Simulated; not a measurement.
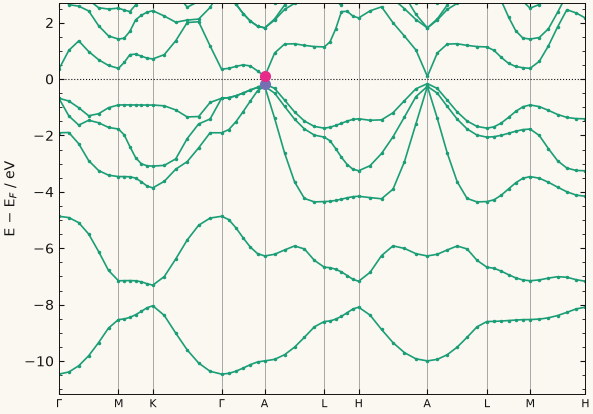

Band structure of SrGaGeH, space group P3m1 (No. 156), 4 atoms in the cell. DFT with PBE, PAW plane waves, no spin polarisation, 9×9×7 k mesh, 420 eV cutoff. Energies are counted from the Fermi level. The path runs straight from each named point to the next. The path has few k points, so lines between them are rough.

The bands leave a gap. The gap along this path is 0.26 eV and direct: both edges lie at A. The top valence level at A is a single band, not degenerate (spin aside). The next level lies only 0.10 eV lower. The top valence band spans 1.6 eV and the lowest conduction band 2.5 eV. The direct gaps are 1.03 eV at Γ, 1.64 eV at K and 1.30 eV at M.

The structure was built from a prototype or by substitution, so it need not be a known phase.

Cost: the run behind this (4 atoms in its input) needed 40 s on one thread (processor not recorded). The program was a development build.
